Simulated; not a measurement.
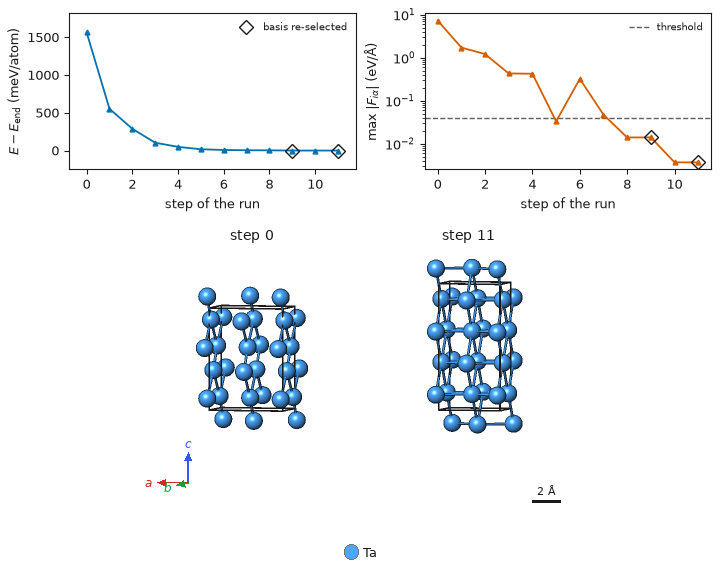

First and last geometry of a relaxation of a crystal of Ta (built on the iodine_64 type) (coarse preliminary run), with the history of the run. A ball-and-stick model of the conventional cell (2 times the calculation's cell), seen from a free direction. Lengths and directions refer to the drawn axes.

Case: iodine type (Cmce, No. 64).

Theory: DFT PBEsol, scalar-relativistic, plane waves, PAW.

The input:
```yaml
crystal:
  lattice:
    - [2.7922747574, -1.8454800085, 0.0]
    - [2.7922747574, 1.8454800085, 0.0]
    - [0.0, 0.0, 7.5281728814]
  atoms:
    - { symbol: Ta, position: [0.85, 0.15, 0.117] }
    - { symbol: Ta, position: [0.65, 0.35, 0.617] }
    - { symbol: Ta, position: [0.15, 0.85, 0.883] }
    - { symbol: Ta, position: [0.35, 0.65, 0.383] }
basis:
  ecutwfc: 420
kpoints:
  mp_grid: { grid: [6, 6, 2] }
hamiltonian:
  xc: pbesol
scf:
  occupations: { method: gaussian, width: 0.1 }
  lower_state_search: "off"
output:
  forces: true
  stress: true
  eigenvalues: true
relax:
  adjacent_minimum: "off"
  f_tol: 0.04
  max_steps: 70
  cell: { stress_tol: 0.4 }
```

**Read the history and describe the run.**

It converged. The largest moves relative to the cell, 0.33 Å, are those of Ta1, Ta2, Ta3 and Ta4. Ta3 goes roughly along −b. Cell: a 5.585 → 4.664 Å (−16.5 %), b 3.691 → 3.251 Å (−11.9 %), c 7.528 → 9.315 Å (+23.7 %). Volume −9.0 %. Near-neighbour distances that change, for instance: Ta1–Ta3 2.081 → 2.839 Å, Ta1–Ta1 3.347 → 2.842 Å, Ta1–Ta1 (another image) 3.691 → 3.251 Å, Ta1–Ta3 (another image) 3.127 → 2.840 Å. Among the angles between lasting bonds that change: Ta4–Ta1–Ta4 85.3° → 69.8°, Ta3–Ta1–Ta4 169.5° → 180.0°, Ta3–Ta1–Ta4 105.2° → 110.2°. The space group (tolerance 0.01 Å) goes from Cmce (No. 64) to I4/mmm (No. 139). After 9 accepted moves (11 points after the start) the energy has fallen by 1565 meV per atom. Largest force component: 7.3 eV/Å at the start, 0.0037 eV/Å at the end. The pressure goes from 13.58 to −0.06 GPa. The SCF was repeated twice at an unchanged geometry on a basis and grid sized afresh for the cell, which shifted the energy by 2.8 meV per atom at most.

Limits of the set-up: the k-point mesh may be coarse for a cell with partly filled bands.

Run time: the PBEsol cell relaxation behind this (4 atoms in its input) took 20 s of wall time on one thread (processor not recorded). The program was a development build.
